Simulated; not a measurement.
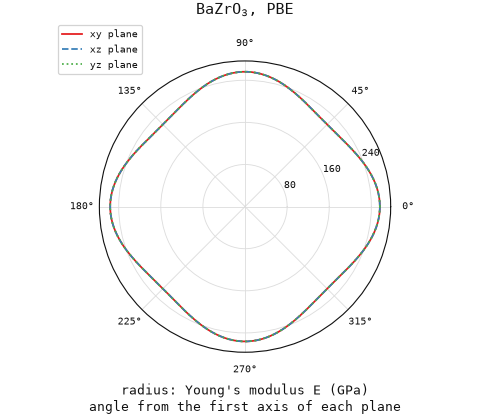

Figure. Young's modulus as a function of direction in the xy, xz and yz planes for BaZrO₃, space group Pm-3m (No. 221) (cell built by us, not taken from a database).

Over all directions E runs from 211 to 256 GPa, a ratio of 1.21. E is 256 GPa along x, y and z alike, and 211 GPa along the body diagonal x + y + z. The Hill averages are K = 149 GPa and G = 92 GPa, Poisson's ratio 0.24; K/G = 1.63.

Calculation: plane-wave density functional theory, PAW datasets, Gaussian smearing 0.05 eV: elastic constants from the stress of strained cells with relaxed atoms, Voigt order in the Cartesian frame of the cell vectors, engineering shear strains. Level: PBE, no spin polarisation.

- PAW set: soft_2
- wave cutoff: 420 eV
- k mesh: 8×8×8
- symmetry use: detected

Structure:
```
CELL_PARAMETERS angstrom
4.22839 0.00000 0.00000
0.00000 4.22839 0.00000
0.00000 0.00000 4.22839
ATOMIC_POSITIONS crystal
Ba 0.00000 0.00000 0.00000
Zr 0.50000 0.50000 0.50000
O 0.00000 0.50000 0.50000
O 0.50000 0.50000 0.00000
O 0.50000 0.00000 0.50000
```

Input file:
```
crystal:
  lattice:
    - [4.2283851526, 0.0, 0.0]
    - [0.0, 4.2283851526, 0.0]
    - [0.0, 0.0, 4.2283851526]
  atoms:
    - { symbol: Ba, position: [0.0, 0.0, 0.0] }
    - { symbol: Zr, position: [0.5, 0.5, 0.5] }
    - { symbol: O, position: [0.0, 0.5, 0.5] }
    - { symbol: O, position: [0.5, 0.5, 0.0] }
    - { symbol: O, position: [0.5, 0.0, 0.5] }
basis:
  ecutwfc: 420
  ecutrho_ratio: 4
kpoints:
  mp_grid: { grid: [8, 8, 8] }
hamiltonian:
  xc: pbe
scf:
  occupations: { method: gaussian, width: 0.05 }
output:
  forces: true
  stress: true
  eigenvalues: true
elastic:
  mode: relaxed_ion
  stencil: two_point
```

Launched with:
```bash
dft run input.yaml --threads 4 --pin off --max-ram 7168MiB --backend cpu --events-out ev --progress --plain --runs-dir out
```

Run time: the PBE elastic-constant run behind this (5 atoms in its input) took 12 s of wall time on 4 threads of Arm Neoverse V2, with a peak memory of 0.53 GiB. The host was shared, and the program was a development build.
